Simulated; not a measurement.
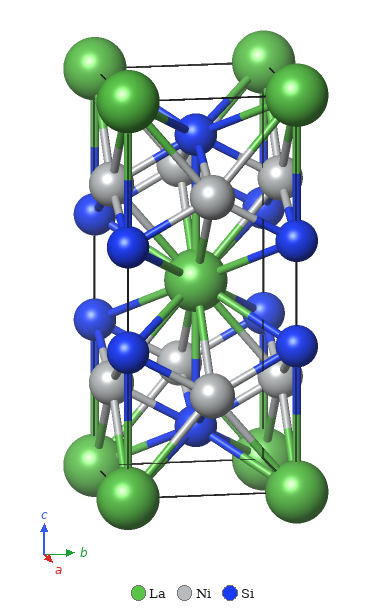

Ball-and-stick drawing of the structure, looking slightly off an axis. The parallelepiped is the conventional unit cell.

A stick is drawn for La–Ni up to 3.66 Å, La–Si up to 4.01 Å, Ni–Si up to 2.96 Å (cut-off distances).

Q: Count the atoms and give the formula.

A: LaSi₂Ni₂. The cell holds 2 La, 4 Si, 4 Ni, counting shared atoms by their share.

Q: Lattice type?

A: Body-centred tetragonal.

Q: Identify the space group.

A: I4/mmm (No. 139), with La on 2a, Ni on 4d and Si on 4e.

Q: What is the name of this structure type?

A: ThCr₂Si₂ type.

Q: Which atoms are bonded to La?

A: Ten Si and eight Ni.

Q: Does the bonding give isolated units, chains, sheets or a framework?

A: The bonds build a three-dimensional framework.

Starting structure: a structure type known for this compound. Earlier steps of the study may have refined or changed the cell and positions. A calculation with the program used it as input.

Timing: the PBE single point behind this (10 atoms in its input) needed 3.9 min on 4 threads of Arm Neoverse V1, with a peak memory of 3.1 GiB. The host was shared with other jobs. The program was a development build.
